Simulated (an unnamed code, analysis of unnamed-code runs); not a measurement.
# SnO2(100): segregation of N_O

How does the energy of N_O change with depth under the (100) face of SnO2? Model: a cell of 72 host atoms with 1 O taken out and 1 N put in, a symmetric slab with vacuum.

Main program and level: unnamed code; plane-wave PAW DFT, PBE; a slab with vacuum, neutral defects.

## Step 1: Set-up

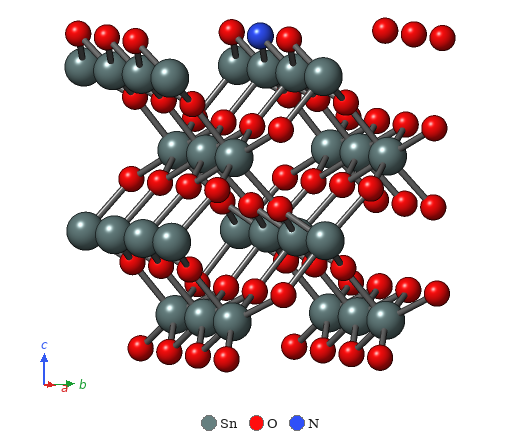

Start, viewed from the side, with the c axis up; tin teal, oxygen red, nitrogen blue. Bonds to atoms that aren't drawn are left out. Some periodic images of atoms are drawn too.

The cell holds 72 atoms: 24 Sn, 47 O and 1 N. Its edges and angles: a = 9.623 Å, b = 9.530 Å, c = 22.000 Å, α = 90.0°, β = 90.0°, γ = 90.0°. It derives from SnO2 (space group P4_2/mnm), repeated 3×2×1. Vacuum lies along c. Nearest the centre at fractional (0.501, 0.421, 0.716): N34 at 0.00 Å, Sn40 at 2.02 Å, Sn16 at 2.02 Å, O45 at 2.60 Å, O36 at 3.17 Å, O12 at 3.17 Å, O10 at 3.21 Å, O58 at 3.21 Å.

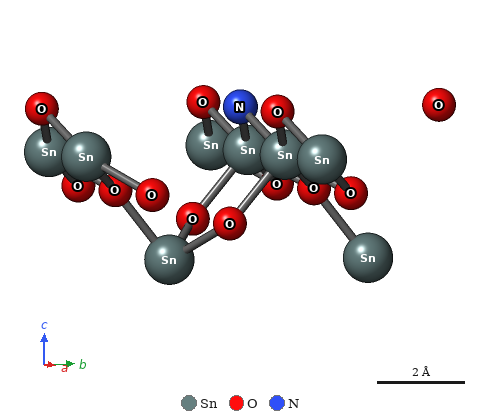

The atoms within 5 Å of the centre. Bonds to atoms that aren't drawn are left out.

Structure file:

```xyz
72
Lattice="0.0000 9.6225 0.0000 -9.5296 0.0000 0.0000 0.0000 0.0000 22.0000" Properties=species:S:1:pos:R:3
Sn   -2.2534    1.6167    7.3162
Sn    0.0707    3.2200    9.7786
Sn   -2.3117    1.6161   12.2275
Sn    0.1288    3.2187   14.6892
O    -0.9363    1.6163    8.8952
O    -3.7287    1.6163   10.6829
O    -1.6343    3.2206    6.2566
O    -3.3988    3.2204    8.1601
O    -1.0167    1.6154   13.8457
O    -4.0166    1.6167   15.7487
O    -1.3469    3.2197   11.3229
O    -3.3188    3.2200   13.1103
Sn   -7.0187    1.6169    7.3173
Sn   -4.6933    3.2203    9.7783
Sn   -7.0763    1.6162   12.2270
Sn   -4.6363    3.2203   14.6888
O    -5.7010    1.6168    8.8958
O    -8.4946    1.6163   10.6838
O    -6.3996    3.2206    6.2573
O    -8.1638    3.2203    8.1612
O    -5.7807    1.6164   13.8446
O    -8.7811    1.6147   15.7488
O    -6.1114    3.2201   11.3225
O    -8.0832    3.2197   13.1108
Sn   -2.2539    4.8241    7.3165
Sn    0.0707    6.4276    9.7784
Sn   -2.3113    4.8235   12.2275
Sn    0.1289    6.4261   14.6891
O    -0.9364    4.8238    8.8956
O    -3.7290    4.8239   10.6833
O    -1.6333    6.4279    6.2576
O    -3.3993    6.4277    8.1598
O    -1.0167    4.8230   13.8458
N    -4.0163    4.8241   15.7484
O    -1.3469    6.4274   11.3227
O    -3.3186    6.4276   13.1102
Sn   -7.0186    4.8243    7.3168
Sn   -4.6933    6.4277    9.7784
Sn   -7.0764    4.8236   12.2271
Sn   -4.6360    6.4278   14.6889
O    -5.7008    4.8241    8.8953
O    -8.4946    4.8237   10.6838
O    -6.4010    6.4283    6.2564
O    -8.1637    6.4278    8.1611
O    -5.7811    4.8239   13.8450
O    -8.7816    4.8223   15.7492
O    -6.1112    6.4273   11.3226
O    -8.0831    6.4272   13.1105
Sn   -2.2537    8.0317    7.3164
Sn    0.0707    9.6350    9.7785
Sn   -2.3114    8.0312   12.2273
Sn    0.1289    9.6337   14.6889
O    -0.9365    8.0313    8.8955
O    -3.7287    8.0316   10.6829
O    -1.6342    9.6353    6.2566
O    -3.3989    9.6353    8.1601
O    -1.0166    8.0305   13.8457
O    -4.0170    8.0316   15.7489
O    -1.3464    9.6350   11.3232
O    -3.3190    9.6349   13.1102
Sn   -7.0188    8.0319    7.3171
Sn   -4.6937    9.6353    9.7781
Sn   -7.0760    8.0311   12.2270
Sn   -4.6362    9.6353   14.6892
O    -5.7007    8.0313    8.8953
O    -8.4942    8.0311   10.6835
O    -6.3996    9.6358    6.2575
O    -8.1638    9.6353    8.1612
O    -5.7806    8.0315   13.8444
O    -8.7808    8.0298   15.7485
O    -6.1119    9.6350   11.3217
O    -8.0828    9.6346   13.1106
```

The cell's shortest repeat is 9.5 Å.

## Step 2: The clean slab

The slab is cut stoichiometric, symmetric and without a dipole, at the in-plane lattice of the database's bulk structure, and all its atoms relax. Miller indices refer to pymatgen's conventional standard cell, whose axes can be ordered otherwise than in the space-group symbol.

slab/input.yaml reads:

```yaml
crystal:
  lattice:
    - [0.0, 3.2075, 0.0]
    - [-4.764818, 0.0, 0.0]
    - [0.0, 0.0, 22.0]
  atoms:
    - { symbol: Sn, position: [0.5, 0.5, 0.337563] }
    - { symbol: Sn, position: [1.0, 0.0, 0.4458543] }
    - { symbol: Sn, position: [0.5, 0.5, 0.5541457] }
    - { symbol: Sn, position: [1.0, 0.0, 0.662437] }
    - { symbol: O, position: [0.5, 0.1940277, 0.4038313] }
    - { symbol: O, position: [0.5, 0.8059723, 0.4878774] }
    - { symbol: O, position: [1.0, 0.3059723, 0.29554] }
    - { symbol: O, position: [1.0, 0.6940277, 0.3795861] }
    - { symbol: O, position: [0.5, 0.1940277, 0.6204139] }
    - { symbol: O, position: [0.5, 0.8059723, 0.70446] }
    - { symbol: O, position: [1.0, 0.3059723, 0.5121226] }
    - { symbol: O, position: [1.0, 0.6940277, 0.5961687] }
basis:
  ecutwfc: 420
  xc_grid: 2
hamiltonian:
  xc: pbe
  pseudopotentials: { kind: paw, paw: { folder: soft_1 } }
kpoints:
  mp_grid: { grid: [6, 4, 1] }
scf:
  occupations: { method: fermi_dirac, width: 0.01 }
  max_iter: 100
relax:
  f_tol: 0.01
  max_steps: 100
  random_displacement: { amplitude: 0.03, seed: 6444 }
output:
  forces: true
  eigenvalues: true
```

Launch:

```bash
dft run input.yaml --threads 32 --pin off --max-ram 84787MiB --backend cuda --events-out ev --progress --plain --runs-dir out --max-vram 78GiB
```

Numbers of over 12 decimals in the logs are rounded to 6 here.

What it wrote:

```text
[...]
Engine: dft, aarch64-unknown-linux-gnu
[...]
Pseudopotential: Sn, paw, valence charge 14, recommended cutoff 420 eV (normal), soft_1/Sn.paw
Pseudopotential: O, paw, valence charge 6, recommended cutoff 420 eV (normal), soft_1/O.paw
Functional definition: PBE
[...]
Crystal: 12 atoms, lattice volume = 336.229 Å³
Basis set: ecut = 420 eV, 6605 PW (Γ), exchange–correlation on 48×64×300 points (8 copies of the dense FFT grid, shifted against one another)
Bands: 64, of which v1, the nominal top of the filled ones, is band 52 counted from 1 (51 counted from 0)
[...]
k-points: 14 of 24 (time reversal used)
[...]
Functional: x = pbe(κ = 0.804, μ = 0.219515), c = pbe(β = 0.066725)
SCF iter   1: F=—  HF=-28646.919554 eV  |F-HF|=—  |Δ(HF+E_count)|=         —  Δρ=1.16e-1  dr2=4.80e1  ethr=3.10e-3  ⟨swp⟩=7.4  Hψ=4172  notcnv=0  defer=6
[...]
SCF iter   7: F=-28634.115382 eV  HF=-28634.115388 eV  |F-HF|=6.60e-6  |Δ(HF+E_count)|=   4.11e-5  Δρ=7.51e-5  dr2=1.53e-5  ethr=5.24e-8  ⟨swp⟩=8.6  Hψ=3700  notcnv=0
SCF 2 converged in 7 iterations: F = -28634.115382 eV  dr2 = 1.53e-5
[...]
SCF 7 converged in 8 iterations: F = -28634.265645 eV  dr2 = 1.58e-8
relax step   7: F+E_penalty+E_count = -28634.26564471 eV  Δ(F+E_penalty+E_count) = -6.086e-4 eV  max|allowed force component| = 7.512e-3 eV/Å  Δτ_max = 0.0147 Å  (8 SCF iters, accepted)
SCF converged after 8 iterations
[...]
--- Forces (eV/Å), atoms counted from 1 ---
[...]
--- Band table (eV; the first three rows and the last of 14) ---
[...]
--- Relaxed structure (7 steps of the walk, 6 accepted, 0 SCFs on fresh bases) ---
[...]
```

The job ended after 8 s (1 × NVIDIA GB200 with 32 threads of Arm Neoverse V2, shared host; peak memory 1.2 GiB; 62 s of CPU time).

The steps of the relaxation:

| step | energy less that of the first step (eV) | largest force component (eV/Å) |
| --- | --- | --- |
| 1 | 0.0000 | 2.7879 |
| 2 | -0.6266 | 0.9231 |
| 3 | -0.7559 | 0.2654 |
| 4 | -0.7738 | 0.0807 |
| 5 | -0.7763 | 0.0348 |
| 6 | -0.7705 | 0.2889 |
| 7 | -0.7769 | 0.0075 |

Relaxation step 6 was tried and not accepted.

The atoms that moved most (Å, from the sites as typed, ahead of the random displacement, the mean shift of all atoms taken out):

| atom | dx | dy | dz | length |
| --- | --- | --- | --- | --- |
| O7 | -0.183 | 0.000 | -0.249 | 0.309 |
| O10 | -0.183 | 0.000 | 0.249 | 0.309 |
| O9 | -0.095 | 0.000 | 0.191 | 0.214 |
| O8 | -0.095 | 0.000 | -0.191 | 0.214 |
| Sn4 | 0.124 | 0.000 | 0.113 | 0.167 |
| Sn1 | 0.124 | 0.000 | -0.113 | 0.167 |
| O6 | 0.105 | 0.000 | -0.051 | 0.117 |
| O11 | 0.105 | 0.000 | 0.051 | 0.117 |

With the common shift taken out, atoms move by up to 0.31 Å from the bulk-cut sites, and by up to 0.25 Å along the normal.

On a dense mesh the slab's energy differs by under 1 meV an atom, so the sampling is kept; the layers are compared at one sampling, where most of this error should cancel, which was not tested.

## Step 3: Does the supercell reconstruct?

The clean supercell is relaxed from displaced atoms, since a reconstruction that only the larger cell allows would otherwise be counted to the defect.

pristine.relax/input.yaml reads:

```yaml
crystal:
  lattice:
    - [0.0, 9.6225, 0.0]
    - [-9.529636, 0.0, 0.0]
    - [0.0, 0.0, 22.0]
  atoms:
    - { symbol: Sn, position: [0.16796528, 0.23646496, 0.33257317] }
    - { symbol: Sn, position: [0.33463312, -0.00745281, 0.44447257] }
    - { symbol: Sn, position: [0.1679657, 0.24254976, 0.55579101] }
    - { symbol: Sn, position: [0.33463305, -0.01353478, 0.66769153] }
[... 62 atom lines left out ...]
    - { symbol: O, position: [1.00129839, 0.67165608, 0.28436401] }
    - { symbol: O, position: [1.00130024, 0.85647976, 0.37102726] }
    - { symbol: O, position: [0.83463337, 0.60648399, 0.62923744] }
    - { symbol: O, position: [0.83463312, 0.92164984, 0.71589939] }
    - { symbol: O, position: [1.0012992, 0.64147082, 0.51459304] }
    - { symbol: O, position: [1.00129972, 0.84814985, 0.59599548] }
basis:
  ecutwfc: 420
  xc_grid: 2
hamiltonian:
  xc: pbe
  pseudopotentials: { kind: paw, paw: { folder: soft_1 } }
kpoints:
  mp_grid: { grid: [2, 2, 1] }
scf:
  occupations: { method: fermi_dirac, width: 0.01 }
  max_iter: 100
output:
  forces: true
relax:
  f_tol: 0.015
  max_steps: 80
  random_displacement: { amplitude: 0.05, seed: 6453 }
```

What it wrote:

```text
[...]
Crystal: 72 atoms, lattice volume = 2017.376 Å³
Basis set: ecut = 420 eV, 39419 PW (Γ), exchange–correlation on 144×128×300 points (8 copies of the dense FFT grid, shifted against one another)
Bands: 384, of which v1, the nominal top of the filled ones, is band 312 counted from 1 (311 counted from 0)
[...]
k-points: 4
[...]
relax step   1: F+E_penalty+E_count = -171804.13086942 eV  Δ(F+E_penalty+E_count) = +0.000e0 eV  max|allowed force component| = 2.149e0 eV/Å  Δτ_max = 0.0000 Å  (12 SCF iters, dr2 threshold 5.63e-6 eV [...]
[...]
SCF iter   7: F=-171805.274346 eV  HF=-171805.274384 eV  |F-HF|=3.79e-5  |Δ(HF+E_count)|=   4.57e-5  Δρ=6.22e-5  dr2=6.61e-5  ethr=1.60e-8  ⟨swp⟩=3.0  Hψ=5611  notcnv=0
SCF 2 converged in 7 iterations: F = -171805.274346 eV  dr2 = 6.61e-5
[...]
SCF 5 converged in 8 iterations: F = -171805.594013 eV  dr2 = 2.82e-8
[...]
relax step   5: F+E_penalty+E_count = -171805.59401267 eV  Δ(F+E_penalty+E_count) = -1.932e-3 eV  max|allowed force component| = 6.912e-3 eV/Å  Δτ_max = 0.0125 Å  (8 SCF iters, accepted)
SCF converged after 8 iterations
[...]
```

It took 7 s on 1 × NVIDIA GB200 with 32 threads; peak memory 1.6 GiB; 27 s of CPU time.

Atoms end at most 0.00 Å from the small cell's positions, so the small cell's structure is at least a local minimum.

## Step 4: The defect, layer by layer

Each layer's defect is relaxed from random displacements. Layer 1 is shown in full.

layer1_M1.relax/input.yaml reads:

```yaml
crystal:
  lattice:
    - [0.0, 9.6225, 0.0]
    - [-9.529636, 0.0, 0.0]
    - [0.0, 0.0, 22.0]
  atoms:
    - { symbol: Sn, position: [0.16800989, 0.23646103, 0.33255299] }
    - { symbol: Sn, position: [0.33463256, -0.00741376, 0.44447965] }
    - { symbol: Sn, position: [0.16794808, 0.24258522, 0.5557969] }
    - { symbol: Sn, position: [0.33449565, -0.01351206, 0.66769202] }
    - { symbol: O, position: [0.1679745, 0.09824829, 0.40432774] }
    - { symbol: O, position: [0.16797457, 0.39127354, 0.48558578] }
    - { symbol: O, position: [0.3346974, 0.17149386, 0.28438981] }
    - { symbol: O, position: [0.33466945, 0.35665731, 0.3709141] }
    - { symbol: O, position: [0.16788251, 0.10669023, 0.62935215] }
    - { symbol: O, position: [0.1680128, 0.42148818, 0.71584889] }
    - { symbol: O, position: [0.33460568, 0.14133472, 0.51467827] }
    - { symbol: O, position: [0.33462999, 0.34825659, 0.59592191] }
    - { symbol: Sn, position: [0.16803682, 0.73651417, 0.332605] }
    - { symbol: Sn, position: [0.33465994, 0.49250031, 0.44446626] }
    - { symbol: Sn, position: [0.16795889, 0.74255257, 0.55577423] }
    - { symbol: Sn, position: [0.3346652, 0.48650898, 0.66767358] }
    - { symbol: O, position: [0.16802139, 0.5982384, 0.40435231] }
    - { symbol: O, position: [0.16797332, 0.89139283, 0.48562627] }
    - { symbol: O, position: [0.33469125, 0.67154529, 0.28442162] }
    - { symbol: O, position: [0.33466404, 0.85667165, 0.37096219] }
    - { symbol: O, position: [0.1679837, 0.60660232, 0.62929843] }
    - { symbol: O, position: [0.1678058, 0.92144926, 0.71585646] }
    - { symbol: O, position: [0.33463876, 0.64130294, 0.51466126] }
    - { symbol: O, position: [0.33460115, 0.84821464, 0.59594713] }
    - { symbol: Sn, position: [0.50134, 0.23651401, 0.33257014] }
    - { symbol: Sn, position: [0.6679712, -0.00741983, 0.44447145] }
    - { symbol: Sn, position: [0.50127719, 0.24253741, 0.5557943] }
    - { symbol: Sn, position: [0.66782502, -0.01352474, 0.66768657] }
    - { symbol: O, position: [0.50130192, 0.09826029, 0.40434519] }
    - { symbol: O, position: [0.5013112, 0.39130777, 0.48560615] }
    - { symbol: O, position: [0.66800674, 0.1713943, 0.28443452] }
    - { symbol: O, position: [0.6679878, 0.35670539, 0.37090109] }
    - { symbol: O, position: [0.5012169, 0.10669065, 0.6293552] }
    - { symbol: "N", position: [0.50133291, 0.42145344, 0.71583732] }
    - { symbol: O, position: [0.66795495, 0.14133585, 0.51466803] }
    - { symbol: O, position: [0.66797415, 0.34824104, 0.59591777] }
    - { symbol: Sn, position: [0.50135744, 0.73650095, 0.33258383] }
    - { symbol: Sn, position: [0.66798766, 0.49249832, 0.44447201] }
    - { symbol: Sn, position: [0.50128285, 0.74256736, 0.55577568] }
    - { symbol: Sn, position: [0.66799533, 0.48648499, 0.66767796] }
    - { symbol: O, position: [0.5013337, 0.59821797, 0.40433383] }
    - { symbol: O, position: [0.50129013, 0.89138651, 0.48562672] }
    - { symbol: O, position: [0.66804597, 0.67168914, 0.28438136] }
    - { symbol: O, position: [0.66799636, 0.85666246, 0.37096003] }
    - { symbol: O, position: [0.50131862, 0.60663982, 0.62931712] }
    - { symbol: O, position: [0.50114594, 0.92150691, 0.71587458] }
    - { symbol: O, position: [0.66794758, 0.64128203, 0.51466235] }
    - { symbol: O, position: [0.66793551, 0.84820897, 0.59593361] }
    - { symbol: Sn, position: [0.83467702, 0.23649601, 0.33256456] }
    - { symbol: Sn, position: [1.00130184, -0.00741984, 0.44447915] }
    - { symbol: Sn, position: [0.83462626, 0.24254907, 0.55578647] }
    - { symbol: Sn, position: [1.00116796, -0.01353027, 0.66767806] }
    - { symbol: O, position: [0.83464051, 0.09827348, 0.40434254] }
    - { symbol: O, position: [0.83466435, 0.3912793, 0.48558647] }
    - { symbol: O, position: [1.00132971, 0.17148223, 0.28438902] }
    - { symbol: O, position: [1.00132768, 0.35666541, 0.37091274] }
    - { symbol: O, position: [0.83455465, 0.10667802, 0.62934823] }
    - { symbol: O, position: [0.83466761, 0.42153075, 0.71585855] }
    - { symbol: O, position: [1.00129875, 0.14128284, 0.51469314] }
    - { symbol: O, position: [1.00128758, 0.34827718, 0.59591895] }
    - { symbol: Sn, position: [0.83469608, 0.73652666, 0.33259475] }
    - { symbol: Sn, position: [1.00132734, 0.49253712, 0.44445709] }
    - { symbol: Sn, position: [0.83461508, 0.74252386, 0.55577319] }
    - { symbol: Sn, position: [1.00133392, 0.48650041, 0.66768864] }
    - { symbol: O, position: [0.83464209, 0.59821163, 0.4043324] }
    - { symbol: O, position: [0.83462024, 0.89134395, 0.48561206] }
    - { symbol: O, position: [1.00138484, 0.67154349, 0.28443223] }
    - { symbol: O, position: [1.00133387, 0.85667044, 0.37096475] }
    - { symbol: O, position: [0.8346538, 0.6065916, 0.62929133] }
    - { symbol: O, position: [0.83447732, 0.92142102, 0.71583883] }
    - { symbol: O, position: [1.00130356, 0.64136184, 0.51462393] }
    - { symbol: O, position: [1.001258, 0.84817979, 0.59593663] }
basis:
  ecutwfc: 420
  xc_grid: 2
hamiltonian:
  xc: pbe
  pseudopotentials: { kind: paw, paw: { folder: soft_1 } }
kpoints:
  mp_grid: { grid: [2, 2, 1] }
magnetization:
  spin_polarized: true
  initial_magnetization: 1
  spin_locking: { lock_magnetization: hard }
scf:
  occupations: { method: fermi_dirac, width: 0.01 }
  max_iter: 100
output:
  forces: true
relax:
  f_tol: 0.03
  max_steps: 90
  random_displacement: { amplitude: 0.05, seed: 6445 }
```

What it wrote:

```text
[...]
Crystal: 72 atoms, lattice volume = 2017.376 Å³
Basis set: ecut = 420 eV, 39419 PW (Γ), exchange–correlation on 144×128×300 points (8 copies of the dense FFT grid, shifted against one another)
Bands: 384, of which v1, the nominal top of the filled ones, is band 312 counted from 1 (311 counted from 0)
[...]
SCF 1 converged in 15 iterations: F = -171618.422104 eV  dr2 = 6.25e-7
[...]
relax step   1: F+E_penalty+E_count = -171618.42210415 eV  Δ(F+E_penalty+E_count) = +0.000e0 eV  max|allowed force component| = 2.348e0 eV/Å  Δτ_max = 0.0000 Å  (15 SCF iters, dr2 threshold 2.25e-5 eV [...]
[...]
SCF 6 converged in 12 iterations: F = -171620.100265 eV  dr2 = 5.76e-9
relax step   6: F+E_penalty+E_count = -171620.10026506 eV  Δ(F+E_penalty+E_count) = -1.081e-3 eV  max|allowed force component| = 1.159e-2 eV/Å  Δτ_max = 0.0228 Å  (12 SCF iters, accepted)
SCF converged after 12 iterations
[...]
```

Elapsed: 20 s, on 1 × NVIDIA GB200 with 32 threads; peak memory 1.8 GiB; 1.7 min of CPU time.

The steps of the relaxation:

| step | energy less that of the first step (eV) | largest force component (eV/Å) |
| --- | --- | --- |
| 1 | 0.0000 | 2.3482 |
| 2 | -1.2979 | 1.3599 |
| 3 | -1.6528 | 0.2239 |
| 4 | -1.6691 | 0.0764 |
| 5 | -1.6771 | 0.0556 |
| 6 | -1.6782 | 0.0116 |

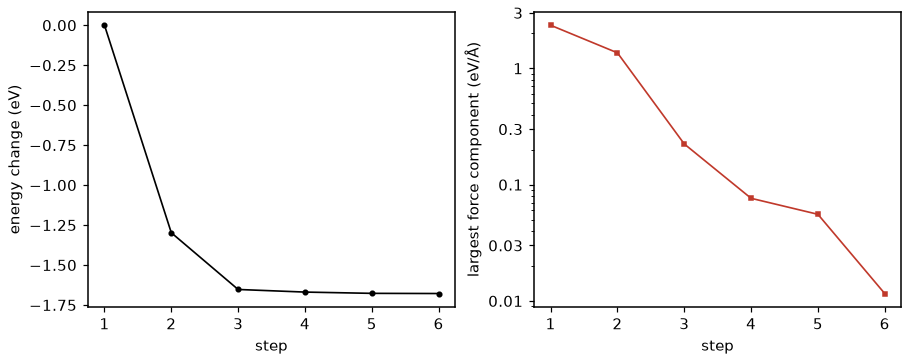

Energy and largest force along the relaxation.

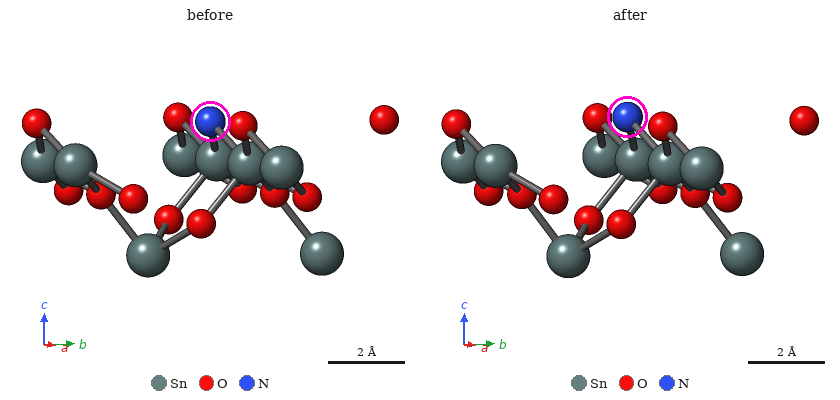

Before and after: the atoms that start within 5 Å of the centre. N34, which moves most, is ringed if it is among them. Bonds to atoms that aren't drawn are left out.

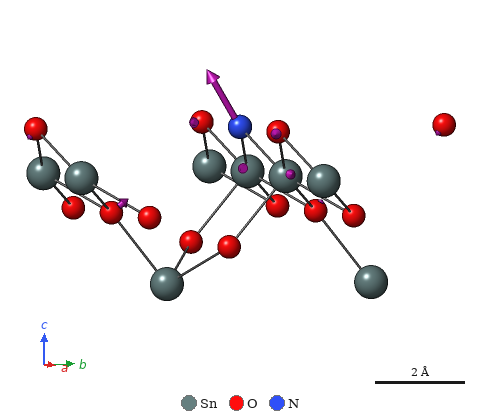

Displacements in the relaxation from the typed sites near the centre, exaggerated, the mean shift taken out; the longest in the cell stands for 0.15 Å. Bonds to atoms that aren't drawn are left out.

The atoms that moved most (Å, from the sites as typed, ahead of the random displacement, the mean shift of all atoms taken out):

| atom | dx | dy | dz | length |
| --- | --- | --- | --- | --- |
| N34 | 0.078 | 0.000 | 0.132 | 0.153 |
| O33 | -0.026 | 0.001 | 0.021 | 0.034 |
| O58 | 0.012 | 0.027 | -0.003 | 0.029 |
| O10 | 0.010 | -0.028 | -0.002 | 0.029 |
| Sn16 | 0.000 | -0.026 | 0.003 | 0.027 |
| Sn40 | 0.000 | 0.026 | 0.003 | 0.026 |
| O60 | -0.003 | 0.000 | -0.016 | 0.016 |
| O24 | -0.011 | -0.002 | -0.007 | 0.014 |

Neighbours of N34 at the end:

| atom | distance (Å) |
| --- | --- |
| Sn40 | 2.134 |
| Sn16 | 2.134 |
| O45 | 2.743 |
| O58 | 3.238 |
| O10 | 3.238 |
| O12 | 3.260 |
| O36 | 3.261 |
| O33 | 3.526 |

All relaxations:

| layer | depth (Å) | moment (μB) | outcome | structures computed | largest displacement from the input (Å) | time |
| --- | --- | --- | --- | --- | --- | --- |
| 1 | 0.00 | 1 | converged | 6 | 0.15 | 20 s |
| 2 | 1.90 | 1 | converged | 7 | 0.14 | 22 s |
| 3 | 4.43 | 1 | converged | 6 | 0.06 | 18 s |

The relaxation ends 23 meV an atom lower than the displaced start, with a largest force component of 0.012 eV/Å.

(Continued in part 2 of 2.)

[Logs are printed without paths, hosts, clocks, repeated set-up lines and the standing remarks that a program may print on its own settings, such as how far it seeks lower states.]

[Hosts, paths, dates, database ids (printed as entryN), source tags and the programs' standing remarks are cut or masked in the printed files.]

[Maps of the electrostatic potential energy from the unnamed code leave out the sawtooth potential of an applied field or a dipole correction, so their vacuum need not be flat.]
